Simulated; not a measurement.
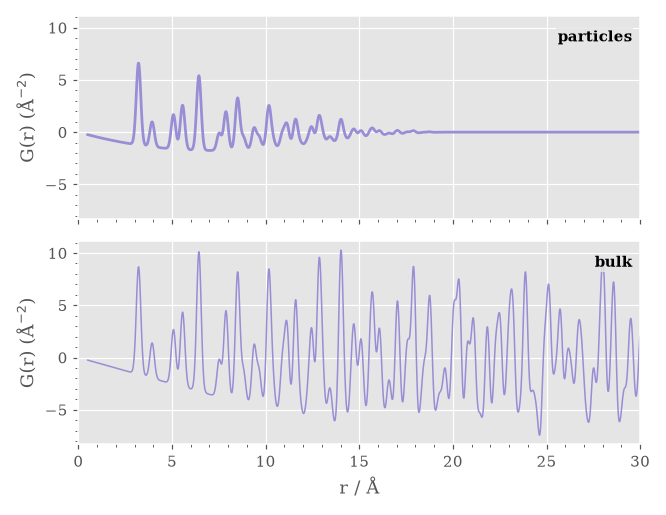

Simulated X-ray pair distribution function, G(r) = R(r)/r − 4πρ₀r, summed over the atomic distances of the structure with each pair weighted by the product of the atomic numbers (X-ray weights at Q = 0); every distance is a Gaussian of σ = 0.12 Å, for spherical particles of Pa with the bulk structure: the bulk G(r) is multiplied by the envelope of a sphere of diameter D, 1 − 3r/2D + r³/2D³, with no surface relaxation. The number density is 0.0401 atoms per Å³. It is based on coordinates from a relaxation at fixed volume with the program, DFT HSE06, scalar-relativistic, plane waves, PAW.

How large are the particles?

About 20 Å (2.0 nm): the signal is half of the bulk amplitude at r ≈ 6.9 Å and vanishes at r = D, fading from view somewhat earlier.

Roughly how many atoms does one particle hold?

About 170 (number density 0.0401 Å⁻³ times πD³/6).

Cost: the HSE06 fixed-volume relaxation behind this took 82 s on 4 threads (processor not recorded). Launch command: `dft run input.yaml --threads 4 --pin off --max-ram 6144MiB --backend cpu --events-out ev --progress --plain --runs-dir out`. The program was a development build.
